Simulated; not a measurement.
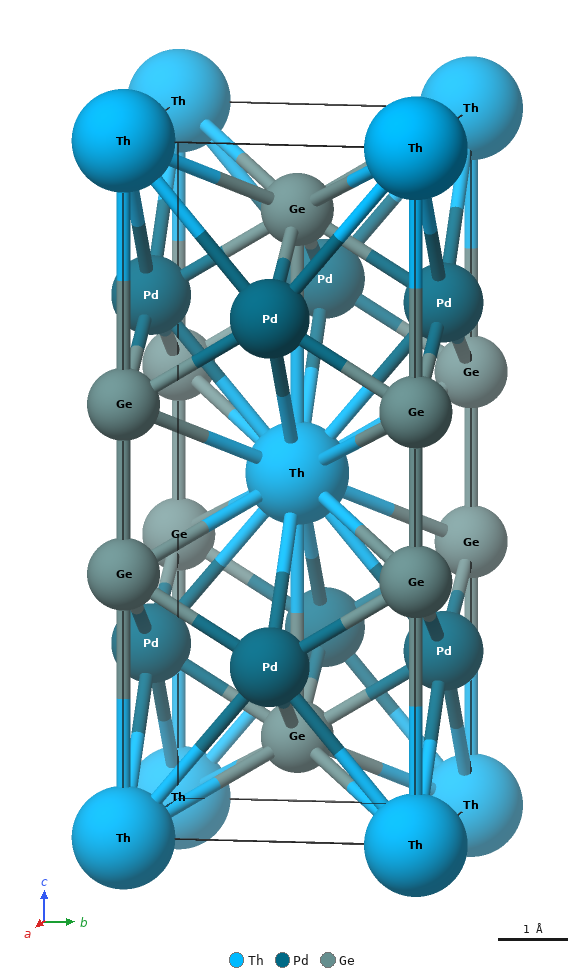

Crystal structure, ball-and-stick style, seen slightly off an axis. The frame is the conventional unit cell; atoms at its boundary are shown with their periodic copies.

The lattice constants are a = 4.34 Å, b = 4.34 Å, c = 10.26 Å, α = 90.00°, β = 90.00°, γ = 90.00°.

A stick is drawn for Ge–Ge up to 2.78 Å, Ge–Pd up to 3.20 Å, Ge–Th up to 4.17 Å, Pd–Th up to 3.81 Å (cut-off distances).

What is the chemical formula?

Answer. ThGe₂Pd₂. The cell holds 2 Th, 4 Ge, 4 Pd, counting shared atoms by their share.

Identify the Bravais lattice.

Answer. Body-centred tetragonal.

Which of the 230 space groups is it?

Answer. I4/mmm (No. 139), with Th on 2a, Pd on 4d and Ge on 4e.

What does the coordination shell of Th look like?

Answer. Each Th has ten Ge and eight Pd (about 3.3 to 3.9 Å to Ge, 3.4 Å to Pd).

It goes back to a structure type known for this compound. It was relaxed with DFT PBEsol, scalar-relativistic, plane waves, PAW under a constraint or pressure on the cell, so some stress remains.

At this level of theory the cell isn't at rest (stretched, at -6 GPa), so its distances can differ from those at equilibrium, the more so the softer the solid.

Time and hardware: a run of the PBEsol fixed-volume relaxation behind this (5 atoms in its input) took 4.5 s of wall time on 4 threads of Intel Xeon 6975P-C (Granite Rapids), with a peak memory of 0.61 GiB. The host was shared, so the time is rough. The program was a development build.
